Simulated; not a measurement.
# What a change does: single-point calculation on GaP

System: GaP (F-43m, 2 atoms in the cell).
Method of the first run: DFT, PBEsol, all-electron LAPW, scalar-relativistic, no spin polarisation.

Its volume is 0.94 times that of the source entry. Text and figures count atoms from 1; the logs count them from 0 in places.

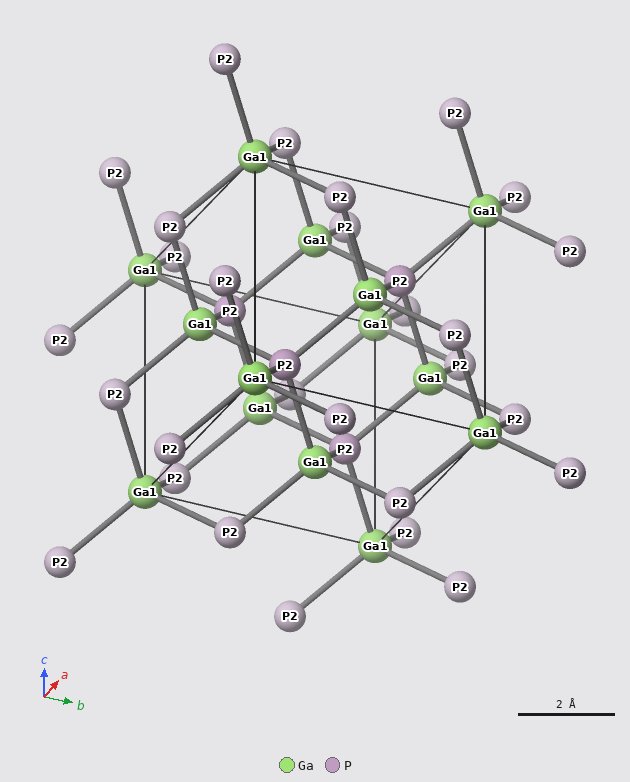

Figure 1. The input geometry (ball-and-stick view of the cell 4 times as large as that of the calculation, set on its symmetry axes, seen at an oblique angle; neighbours outside the cell are drawn fainter; atoms are numbered from 1 in the order of the input). An atom can appear more than once, as a periodic image. Near neighbours in the periodic cell (some may lie outside the picture): Ga has 4 P at 2.31 Å; P has 4 Ga at 2.31 Å.

**Input, the first run**
```yaml
crystal:
  lattice:
    - [0.0, 2.6636941769, 2.6636941769]
    - [2.6636941769, 0.0, 2.6636941769]
    - [2.6636941769, 2.6636941769, 0.0]
  atoms:
    - { symbol: Ga, position: [0.0, 0.0, 0.0] }
    - { symbol: P, position: [0.25, 0.25, 0.25] }
kpoints:
  mp_grid: { grid: [12, 12, 12] }
scf:
  occupations: { method: fermi_dirac, width: 0.05 }
hamiltonian:
  xc: pbesol
  pseudopotentials: { kind: all_electron, lapw: { basis_error: 0.001 } }
output:
  forces: true
  stress: true
  eigenvalues: true
  populations: true
```

Launched with:
```bash
dft run input.yaml --threads 1 --pin off --max-ram 2048MiB --backend cpu --events-out ev --progress --plain --runs-dir out
```

Hardware: 1 thread of Arm Neoverse V1, 112 GiB of memory available, shared host.

**Output, shortened to warnings, some set-up lines, iterations and results (the first run)**
```
Basis set: ecut = 295.80003308057303 eV, 411 PW (Γ), exchange–correlation at level 2
Symmetry: 24 space group operations
k-points: 72 of 1728 (time reversal used)
Initial density: superposition of atomic densities (chi_scale 0.1, normalization cell, long waves kept (reshape's long-wave potential 0.00 eV rms))
[...]
SCF iter   1: F=—  HF=-62154.475676 eV  |F-HF|=—  |Δ(HF+E_count)|=         —  Δρ=4.08e-2  dr2=8.07e-1  ethr=2.37e-3  ⟨swp⟩=2.0  Hψ=10296  notcnv=0
SCF iter   2: F=—  HF=-62154.204511 eV  |F-HF|=—  |Δ(HF+E_count)|=   2.71e-1  Δρ=1.57e-2  dr2=7.62e-2  ethr=2.25e-4  ⟨swp⟩=2.0  Hψ=7771  notcnv=0
SCF iter   3: F=—  HF=-62154.175075 eV  |F-HF|=—  |Δ(HF+E_count)|=   2.94e-2  Δρ=6.89e-3  dr2=1.31e-2  ethr=2.24e-4  ⟨swp⟩=2.0  Hψ=4392  notcnv=0
SCF iter   4: F=—  HF=-62154.168497 eV  |F-HF|=—  |Δ(HF+E_count)|=         —  Δρ=1.62e-3  dr2=7.22e-4  ethr=3.86e-5  ⟨swp⟩=2.0  Hψ=4109  notcnv=0
SCF iter   5: F=—  HF=-62154.167950 eV  |F-HF|=—  |Δ(HF+E_count)|=   5.47e-4  Δρ=2.64e-4  dr2=1.54e-5  ethr=2.12e-6  ⟨swp⟩=2.0  Hψ=4105  notcnv=0
SCF iter   6: F=—  HF=-62154.167957 eV  |F-HF|=—  |Δ(HF+E_count)|=   7.07e-6  Δρ=2.56e-5  dr2=1.63e-7  ethr=4.52e-8  ⟨swp⟩=3.0  Hψ=4330  notcnv=0
SCF iter   7: F=-62154.167957 eV  HF=-62154.167957 eV  |F-HF|=2.71e-9  |Δ(HF+E_count)|=   2.56e-7  Δρ=3.21e-6  dr2=3.16e-9  ethr=4.80e-10  ⟨swp⟩=3.0  Hψ=4393  notcnv=0
SCF 1 converged in 7 iterations: F = -62154.167957 eV  dr2 = 3.16e-9
SCF converged after 7 iterations
Free energy (F): -62154.167957 eV
Harris-Foulkes:  -62154.167957 eV  (|F-HF|=2.71e-9)
Internal energy: -62154.167957 eV  (E = F + TS)
E sigma→0 (E₀):  -62154.167957 eV
Entropy (-TS):   -0.000000 eV (-0.000 meV/atom)
Fermi energy:    10.100141 eV
--- Per-component energies (eV) ---
  E_band       = -1762.120899
  E_kinetic    = 63223.284825
  E_xc         = -2635.978479
  E_electrostatic = -122741.474303  (all electrons and nuclei)
  E_smearing   = -0.000000  (= −TS)
  E_closure    = 0.000000  (closes the sum)
  E_atoms      = -62144.310062  (free atoms, spherical and without spin; not in F)
  Σ components = -62154.167957   (vs F -62154.167957, Δ=0.00e0)
  Basis errors (estimates in eV, not in F): energy 4.3e-4 per atom: plane waves 4.0e-4 (2.3e-4 summed), levels above the bands 4.2e-62, relativity 1.2e-8, radial functions 3.3e-5, core shells 5.4e-11; eigenvalues (radial functions only) 1.0e-6; not estimated: angular momenta, meshes, grids; target …
--- Forces (eV/Å), atoms counted from 1 ---
  atom   1  Ga    -0.00000000     0.00000000     0.00000000
  atom   2  P      0.00000000    -0.00000000     0.00000000
  max |Σ_I F_I| component: 1.24e-17 eV/Å
--- Stress (GPa, compression-positive) ---
        6.015686      -0.000000      -0.000000
       -0.000000       6.015686       0.000000
       -0.000000       0.000000       6.015686
  P = ⅓ Tr σ = 6.0157 GPa (60.157 kbar)
--- Löwdin populations: 2 sites ---
  site symbol       q [e]
     0     Ga     30.9349
     1      P     15.0179
  spilling = 0.001025 (of n_electrons = 46.000000)
```

The input of the second run differs as follows (lines with − go, lines with + come):
```diff
-    - [0.0, 2.6636941769, 2.6636941769]
-    - [2.6636941769, 0.0, 2.6636941769]
-    - [2.6636941769, 2.6636941769, 0.0]
+    - [0.0, 2.6057693262, 2.6057693262]
+    - [2.6057693262, 0.0, 2.6057693262]
+    - [2.6057693262, 2.6057693262, 0.0]
```

What does this change do to the results?

With the same functional and potentials, the second run lies 75.0 meV per atom higher. The pressure goes from 6.02 to 14.36 GPa. The volume per atom goes from 18.90 to 17.69 Å³. The cell is scaled evenly with the atoms at fixed fractional positions, so −ΔP/Δ ln V estimates the bulk modulus midway between the two volumes: about 130 GPa. The number of SCF iterations is the same. The plane waves at Γ go from 411 to 459.

**Output, shortened to warnings, some set-up lines, iterations and results (the second run)**
```
Basis set: ecut = 313.7351669074526 eV, 459 PW (Γ), exchange–correlation at level 2
Symmetry: 24 space group operations
k-points: 72 of 1728 (time reversal used)
Initial density: superposition of atomic densities (chi_scale 0.1, normalization cell, long waves kept (reshape's long-wave potential 0.00 eV rms))
[...]
SCF iter   1: F=—  HF=-62154.356370 eV  |F-HF|=—  |Δ(HF+E_count)|=         —  Δρ=4.41e-2  dr2=8.60e-1  ethr=2.52e-3  ⟨swp⟩=2.0  Hψ=10283  notcnv=0
SCF iter   2: F=—  HF=-62154.057768 eV  |F-HF|=—  |Δ(HF+E_count)|=   2.99e-1  Δρ=1.67e-2  dr2=8.03e-2  ethr=2.37e-4  ⟨swp⟩=2.0  Hψ=7766  notcnv=0
SCF iter   3: F=—  HF=-62154.026224 eV  |F-HF|=—  |Δ(HF+E_count)|=   3.15e-2  Δρ=7.16e-3  dr2=1.28e-2  ethr=2.36e-4  ⟨swp⟩=2.0  Hψ=4385  notcnv=0
SCF iter   4: F=—  HF=-62154.018479 eV  |F-HF|=—  |Δ(HF+E_count)|=         —  Δρ=1.84e-3  dr2=8.38e-4  ethr=3.77e-5  ⟨swp⟩=2.0  Hψ=4105  notcnv=0
SCF iter   5: F=—  HF=-62154.018012 eV  |F-HF|=—  |Δ(HF+E_count)|=   4.67e-4  Δρ=2.95e-4  dr2=1.66e-5  ethr=2.47e-6  ⟨swp⟩=2.0  Hψ=4097  notcnv=0
SCF iter   6: F=—  HF=-62154.018020 eV  |F-HF|=—  |Δ(HF+E_count)|=   7.81e-6  Δρ=2.68e-5  dr2=1.66e-7  ethr=4.87e-8  ⟨swp⟩=3.0  Hψ=4292  notcnv=0
SCF iter   7: F=-62154.018021 eV  HF=-62154.018021 eV  |F-HF|=2.90e-9  |Δ(HF+E_count)|=   2.35e-7  Δρ=3.17e-6  dr2=2.49e-9  ethr=4.87e-10  ⟨swp⟩=3.0  Hψ=4381  notcnv=0
SCF 1 converged in 7 iterations: F = -62154.018021 eV  dr2 = 2.49e-9
SCF converged after 7 iterations
Free energy (F): -62154.018021 eV
Harris-Foulkes:  -62154.018021 eV  (|F-HF|=2.90e-9)
Internal energy: -62154.018020 eV  (E = F + TS)
E sigma→0 (E₀):  -62154.018020 eV
Entropy (-TS):   -0.000000 eV (-0.000 meV/atom)
Fermi energy:    11.058291 eV
--- Per-component energies (eV) ---
  E_band       = -1731.928934
  E_kinetic    = 63228.330405
  E_xc         = -2637.143332
  E_electrostatic = -122745.205093  (all electrons and nuclei)
  E_smearing   = -0.000000  (= −TS)
  E_closure    = 0.000000  (closes the sum)
  E_atoms      = -62144.310062  (free atoms, spherical and without spin; not in F)
  Σ components = -62154.018021   (vs F -62154.018021, Δ=0.00e0)
  Basis errors (estimates in eV, not in F): energy 4.4e-4 per atom: plane waves 4.0e-4 (2.4e-4 summed), levels above the bands 1.8e-63, relativity 1.3e-8, radial functions 3.5e-5, core shells 5.9e-11; eigenvalues (radial functions only) 1.2e-6; not estimated: angular momenta, meshes, grids; target …
--- Forces (eV/Å), atoms counted from 1 ---
  atom   1  Ga    -0.00000000     0.00000000     0.00000000
  atom   2  P      0.00000000    -0.00000000    -0.00000000
  max |Σ_I F_I| component: 2.14e-17 eV/Å
--- Stress (GPa, compression-positive) ---
       14.363146       0.000000      -0.000000
        0.000000      14.363146       0.000000
       -0.000000       0.000000      14.363146
  P = ⅓ Tr σ = 14.3631 GPa (143.631 kbar)
--- Löwdin populations: 2 sites ---
  site symbol       q [e]
     0     Ga     30.9442
     1      P     15.0065
  spilling = 0.001072 (of n_electrons = 46.000000)
```

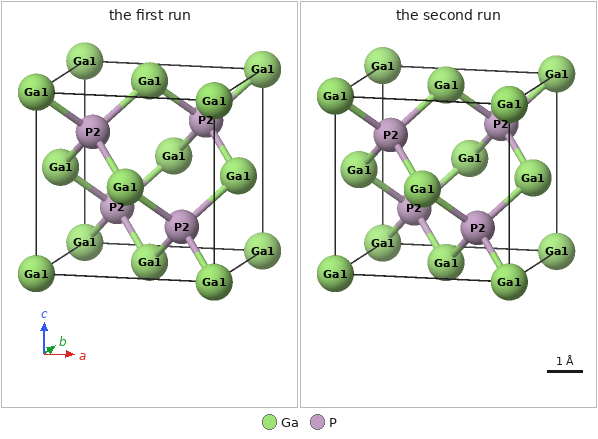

Figure 2. The two input geometries at one scale (ball-and-stick view of the cell 4 times as large as that of the calculation, set on its symmetry axes, seen slightly off an axis). No atom moves by more than 0.005 Å relative to the cell. The drawn cell changes as follows: a = b = c 5.327 → 5.212 Å (−2.2 %); the volume changes by −6.4 %. Among the contacts that change: Ga1–P2 2.307 → 2.257 Å.

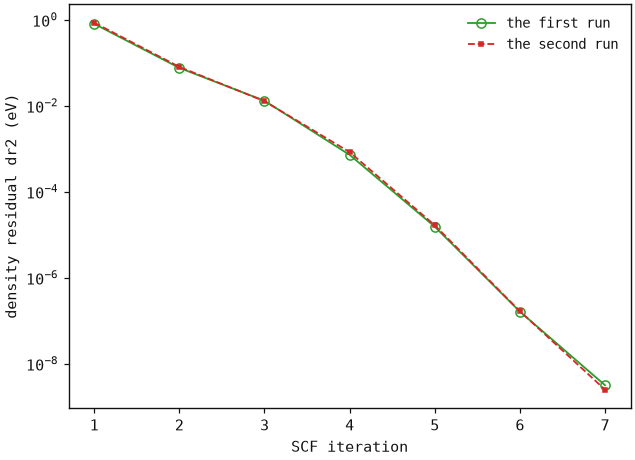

Figure 3. Convergence of the two runs: density residual dr2 against the SCF iteration. The first run takes 7 iterations in all, and the second run takes 7.

**The two runs side by side**

```csv
quantity,the first run,the second run
outcome,converged,converged
free energy per atom (eV),−31077.0840,−31077.0090
pressure (GPa),6.02,14.36
volume per atom (Å³),18.90,17.69
largest force (eV/Å),0.000,0.000
SCF iterations,7,7
irreducible k-points,72,72
plane waves at Γ,411,459
wall time (shared host),29 s,30 s
```

For the first run: The cell is under a pressure of 6.0 GPa at this level, so it is not at its volume of zero pressure. For the second run: The cell is under a pressure of 14.4 GPa at this level, so it is not at its volume of zero pressure.
